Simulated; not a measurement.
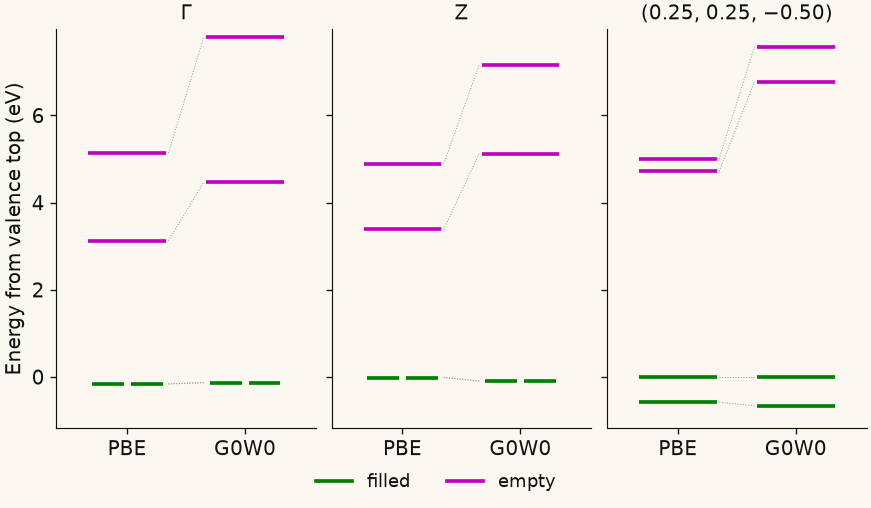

Levels at Γ, Z and (0.25, 0.25, −0.50) in PBE and in G0W0, each set counted from its own valence top. Only the states that were corrected are drawn, so degenerate partners can be missing. In reduced coordinates of the cell that was run, Z is (0.5, 0.5, 0).

System: tetragonally strained zincblende CaSe, space group I-4m2 (No. 119), 2 atoms in the primitive cell, relaxed with r2SCAN; a = 4.522 Å, c = 6.820 Å (tetragonal axes). Starting point: PBE, built-in PAW set, no spin polarisation, no spin-orbit coupling, 4×4×4 k mesh, 420 eV cutoff, fixed occupations. Many-body step: G0W0 with empty bands 290, screening cutoff 150 eV and frequency treatment contour deformation.

Question: By how much does the gap open?

Answer: Over the k points that were corrected, the smallest gap goes from 3.13 eV in PBE ((0.25, 0.25, −0.50) to Γ) to 4.47 eV in G0W0 ((0.25, 0.25, −0.50) to Γ), a change of +1.34 eV (+43 %).

Question: What are the quasiparticle weights at the band edges?

Answer: The quasiparticle weight (renormalisation factor) lies between 0.76 and 0.81 for the top filled and first empty levels.

Question: Is the correction a rigid shift of the empty levels?

Answer: Counted from the valence top, the lowest empty level moves by +1.34 eV at Γ, +1.73 eV at Z and +2.06 eV at (0.25, 0.25, −0.50); over the 13 points that were corrected the shifts run from +1.34 to +2.12 eV: a spread of 0.78 eV on a mean of 1.87 eV, so one scissor shift doesn't describe this level. Only two empty levels a point were corrected, so a higher one could drop under them. The top filled level also moves against the valence top, by −0.11 eV at (0.25, −0.50, −0.25).

| k point | PBE direct gap (eV) | G0W0 direct gap (eV) |
| --- | --- | --- |
| Γ | 3.29 | 4.60 |
| Z | 3.40 | 5.21 |
| (0.25, 0.25, −0.50) | 4.72 | 6.78 |

Spin-orbit coupling is left out, which matters for Se. The k mesh is thin for GW. The usual form of CaSe is rocksalt. Bands, cutoffs and mesh are finite, so these values aren't at the basis limit.

A run of the calculation behind this (2 atoms in its input) took 98 s on 2 threads (processor not recorded). The program was a development build.
